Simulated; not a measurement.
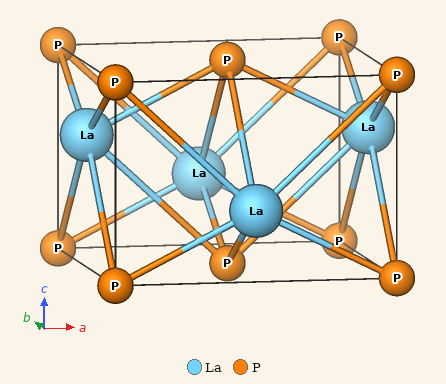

Ball-and-stick drawing of the structure, looking slightly off an axis. Thin lines show the conventional unit cell, with boundary atoms drawn in all their periodic places.

LaP, space group P4/nmm (No. 129), a = 5.216 Å, b = 5.216 Å, c = 3.725 Å, α = 90.00°, β = 90.00°, γ = 90.00°. The structure comes from a structure type filled with these elements by a generator (whether the compound takes this form wasn't checked). Earlier steps of the study, as a rule a relaxation of our own, may have changed the cell and positions, so they can lie some per cent off the listed ones. It was run through an electronic-structure code as a DFT input.

This one geometry was computed with an electronic-structure code (DFT, plane waves, PAW) at four levels of theory: LDA, r2SCAN, PBEsol and PBE with spin-orbit coupling.

Q: Which level gives the highest pressure at this volume, and what does that say about its equilibrium volume?

A: Highest: r2SCAN (0.5 GPa) and PBE with spin-orbit coupling (0.0 GPa), which points to the largest equilibrium volume. Lowest, with the smallest volume: LDA (-4.6 GPa). Levels within 0.5 GPa of each other can't be told apart.

Q: How does the band gap change with the level of theory?

A: All levels give a metal.

Q: Collect the results in a table.

A:
| level | cutoff (eV) | k-mesh of the run's cell | gap (eV) | pressure (GPa) |
| --- | --- | --- | --- | --- |
| LDA | 420 | 8×8×10 | metal | -4.6 |
| r2SCAN | 500 | 8×8×10 | metal | 0.5 |
| PBEsol | 420 | 8×8×10 | metal | -3.0 |
| PBE with spin-orbit coupling | 420 | 8×8×10 | metal | 0.0 |

Gaps are taken on the k-mesh or band path of each run.

Wall time of the runs with 4 atoms in the input: LDA single point, 7 s; PBEsol single point, 7.1 s; r2SCAN single point, 17 s; PBE single point with spin-orbit coupling, 63 s. They ran on 2 threads of Arm Neoverse V2. Launch command: `dft run input.yaml --threads 2 --pin off --max-ram 2662MiB --backend cpu --events-out ev --progress --plain --runs-dir out`. Each time covers all that its run computed. The hosts were shared, and the program was a development build.
